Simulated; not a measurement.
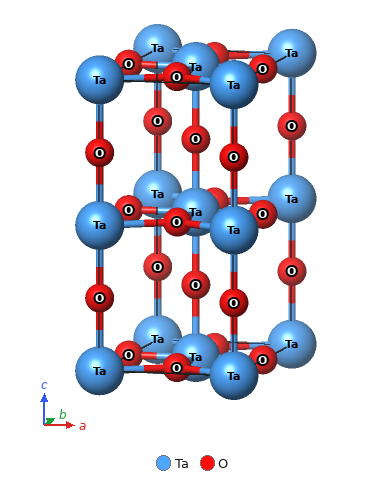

Drawn in the ball-and-stick manner and seen slightly off an axis. The unit cell is outlined; an atom on or near a face, edge or corner is repeated at each equivalent position.

Sticks mark O–Ta up to 2.50 Å (cut-off distances).

Count the atoms and give the formula.

Answer. Ta₂O₅. The cell holds 4 Ta, 10 O, counting shared atoms by their share.

What is Ta bonded to?

Answer. Each Ta has six O. Some metal-metal contacts may not be counted.

Describe the connectivity.

Answer. The bonds build a three-dimensional framework.

The model was built from a structure as deposited in the Crystallography Open Database. The cell was then strained or its atoms displaced on purpose. The atoms were relaxed in a fixed cell with DFT, PBE, plane-wave PAW, scalar-relativistic, frozen cores.

At this level of theory the cell isn't at rest (stretched, at -5 GPa), so its distances can differ from those at equilibrium, the more so the softer the solid.

Timing: the run behind this (14 atoms in its input) took 4.2 s on 4 threads of AMD EPYC 9R45 (Zen 5), with a peak memory of 0.8 GiB. The host was shared with other jobs. The program was a development build.
